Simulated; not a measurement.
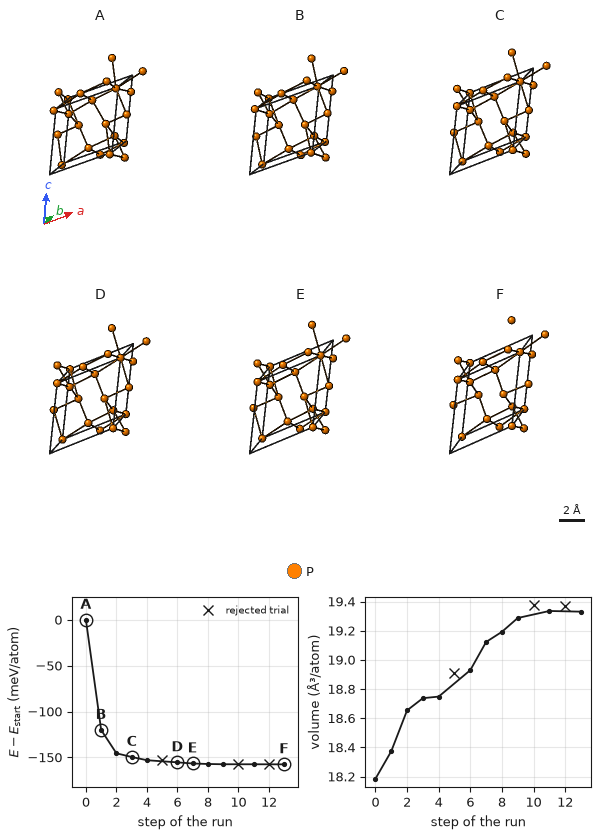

Frames of a relaxation of a crystal of P (a generated structure, set up in P1) (coarse preliminary run), marked on the history of the run. Style: ball-and-stick. Shown: the cell of the calculation, reduced to other axes, slightly off an axis. Lengths and directions refer to the drawn axes.

Level of theory: DFT PBE, scalar-relativistic, plane waves, PAW.

Input file:
```yaml
crystal:
  lattice:
    - [2.841958207, 1.700510547, 4.346360454]
    - [-2.9257173557, 1.745309221, 4.3851477631]
    - [-0.0030827846, -3.3478984815, 4.3278777769]
  atoms:
    - { symbol: P, position: [0.4587824326, 0.0929876164, 0.7764880771] }
    - { symbol: P, position: [0.7906902199, 0.4761826283, 0.1072297232] }
    - { symbol: P, position: [0.1029139149, 0.8108584126, 0.4421291323] }
    - { symbol: P, position: [0.5610361526, 0.8728951656, 0.2525060698] }
    - { symbol: P, position: [0.1738854263, 0.5283364244, 0.8806524349] }
    - { symbol: P, position: [0.8771936865, 0.1995049995, 0.5514546577] }
    - { symbol: P, position: [0.0354981673, 0.0192347531, -0.010460095] }
basis:
  ecutwfc: 420
kpoints:
  mp_grid: { grid: [6, 6, 6] }
hamiltonian:
  xc: pbe
scf:
  occupations: { method: gaussian, width: 0.2 }
  lower_state_search: "off"
output:
  forces: true
  stress: true
  eigenvalues: true
relax:
  adjacent_minimum: "off"
  f_tol: 0.025
  max_steps: 60
  cell: { stress_tol: 0.25 }
```

Launched with:
```bash
dft run input.yaml --threads 1 --pin off --max-ram 2560MiB --backend cpu --events-out ev --progress --plain --runs-dir out
```

Q: Describe the path.

A: The run was cut off at its time limit before the program reported convergence, but its last step already meets the force threshold: the largest component is 0.0098 eV/Å against 0.025 eV/Å. The pressure is within 0.01 GPa of its target. After 10 accepted moves (13 points after the start) the energy has fallen by 158 meV per atom. The largest force component goes from 3 to 0.0098 eV/Å. Pressure: 4.95 GPa at the start and 0.01 GPa at the end. The line search rejected the trial steps at points 5, 10, 12 of the run, counted from 0. The atom that moves furthest relative to the cell is P5 (0.27 Å along [−2 −1 1]). The volume changes by +6.3 %, with a 5.464 → 5.606 Å (+2.6 %), b 5.472 → 5.426 Å (−0.8 %), c 5.553 → 6.258 Å (+12.7 %), α 64.4° → 58.7°, β 63.1° → 58.4°, γ 64.0° → 64.5°. Near-neighbour distances that change, for instance: P2–P7 2.497 → 2.923 Å, P1–P7 2.226 → 2.516 Å, P1–P4 2.548 → 2.269 Å, P2–P5 1.992 → 2.261 Å. Among the angles between lasting bonds that change: P5–P1–P7 81.5° → 99.8°, P3–P7–P6 167.9° → 179.4°, P3–P7–P4 84.5° → 95.9°. The space group stays P1 (No. 1). The run took 9.8 min on 1 thread of Arm Neoverse V1 (shared host), peak memory 0.53 GiB. From step 0 to 1: P5 moves most (0.15 Å), volume +1.0 %, energy −120 meV per atom. From step 1 to 3: P5 moves most (0.14 Å), volume +2.0 %, energy −29.4 meV per atom. From step 3 to 6: P atoms move most (0.05 Å), volume +1.0 %, energy −5.9 meV per atom. From step 6 to 7: P2 moves most (0.03 Å), volume +1.0 %, energy −1.2 meV per atom. From step 7 to 13: P2 moves most (0.05 Å), volume +1.1 %, energy −0.9 meV per atom.

```tsv
step	E − E(0), meV/atom	largest force component, eV/Å	pressure, GPa	volume, Å³/atom	note
0	0.00	3.0256	4.95	18.185	
1	-120.09	0.8817	1.08	18.374	
2	-145.50	0.2156	-0.22	18.654	
3	-149.50	0.3100	0.19	18.738	
4	-153.04	0.0927	0.13	18.748	
5	-152.56	0.1950	0.32	18.912	rejected
6	-155.38	0.0587	-0.08	18.930	
7	-156.62	0.0694	-0.05	19.123	
8	-157.15	0.0337	0.00	19.193	
9	-157.44	0.0262	0.06	19.287	
10	-157.19	0.0680	-0.16	19.374	rejected
11	-157.46	0.0541	-0.03	19.335	
12	-157.38	0.0813	0.09	19.368	rejected
13	-157.55	0.0098	0.01	19.331
```
